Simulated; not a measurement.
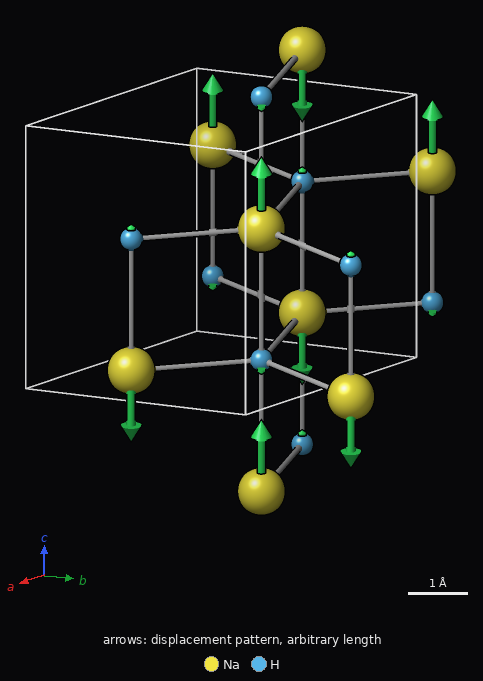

One vibrational mode of a crystal of NaH (a generated structure) at the zone centre. The green arrows are the displacements of the atoms (eigenvector over the root of the mass), of arbitrary overall length and sign. The picture is a ball-and-stick view of the conventional cell, seen from a free direction. Lengths and directions refer to the drawn axes.

The calculation used DFT PBE, scalar-relativistic, plane waves, PAW.

Input
```yaml
crystal:
  lattice:
    - [3.4407091977, -1.9862476893, 0.0106385295]
    - [3.4407091977, 1.9862476893, 0.0106385295]
    - [-0.0150972654, 0.0, 4.8734233347]
  atoms:
    - { symbol: Na, position: [0.870144252, 0.870144252, 0.6392220005] }
    - { symbol: Na, position: [0.536832894, 0.536832894, 0.1392286895] }
    - { symbol: H, position: [0.8701381797, 0.8701381797, 0.1392361399] }
    - { symbol: H, position: [0.5368375836, 0.5368375836, 0.6392149003] }
basis:
  ecutwfc: 420
kpoints:
  mp_grid: { grid: [8, 8, 6] }
hamiltonian:
  xc: pbe
scf:
  occupations: { method: fixed }
output:
  eigenvalues: true
phonons:
  method: dfpt
  dielectric: true
  rigid_motions: translations
  eigenvectors: true
  qmesh: [2, 2, 2]
  temperatures: { t_max: 1000, t_step: 100 }
  qpath:
    path:
      - [[0.0, 0.0, 0.0], [0.50002418, 0.50005642, -4.19e-06], [0.33334946, 0.66669891, -4.19e-06], [0.0, 0.0, 0.0], [0.0, 0.0, 0.5], [0.50002418, 0.50005642, 0.49999581], [0.33334946, 0.66669891, 0.49999581], [0.0, 0.0, 0.5]]
      - [[0.50002418, 0.50005642, 0.49999581], [0.50002418, 0.50005642, -4.19e-06]]
      - [[0.33334946, 0.66669891, 0.49999581], [0.33334946, 0.66669891, -4.19e-06]]
    npoints: 8
```

Run as
```bash
dft run input.yaml --threads 1 --pin off --max-ram 2560MiB --backend cpu --events-out ev --progress --plain --runs-dir out
```

Frequencies are those without the non-analytic (LO–TO) term.

> What mode is this, and where does it lie in the spectrum?

This is the B₁g mode at 190 cm⁻¹, optical level 2 of 6, counted from below (close levels taken together), silent by symmetry (neither infrared- nor Raman-active). All motion is along c; atoms of one kind move against one another, with no net shift of any sublattice; it stretches the H–Na bonds (2.44 Å).

Run time: the PBE phonon run behind this took 14 min (wall time) on one thread of Intel Xeon at 2.7 GHz, with a peak memory of 0.92 GiB. The host was shared, and the program was a development build.
